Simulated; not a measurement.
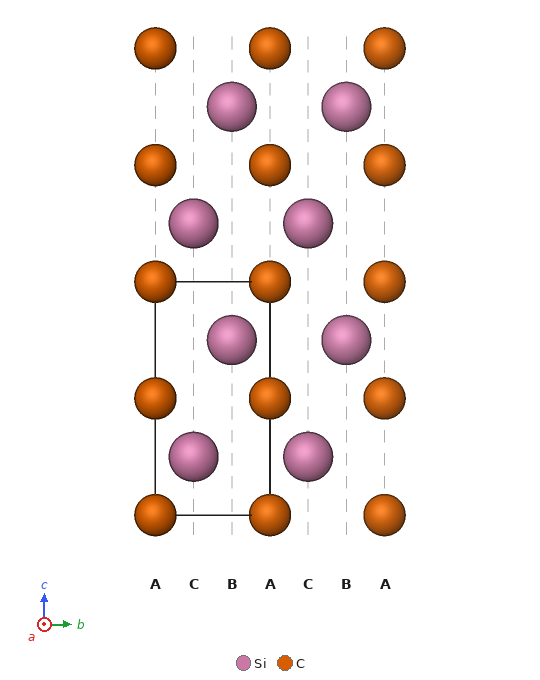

Projection along an edge of the hexagonal mesh, stacking direction c upwards. The dashed lines mark the three columns A (0, 0), B (1/3, 2/3) and C (2/3, 1/3). The sequence starts with the first layer at or above the cell's origin.

SiC: the geometry relaxed with the program, DFT PBE, scalar-relativistic, plane waves, PAW; the starting structure was generated, so it need not be a known form of this composition.

### Give the sequence of layers in one repeat, with element and column.

C(A) – Si(C) – C(A) – Si(B) (four layers in 5.07 Å).

The PBE cell relaxation behind this (4 atoms in its input) took 34 s of wall time on one thread of Arm Neoverse V1, with a peak memory of 0.38 GiB. The host was shared, and the program was a development build.
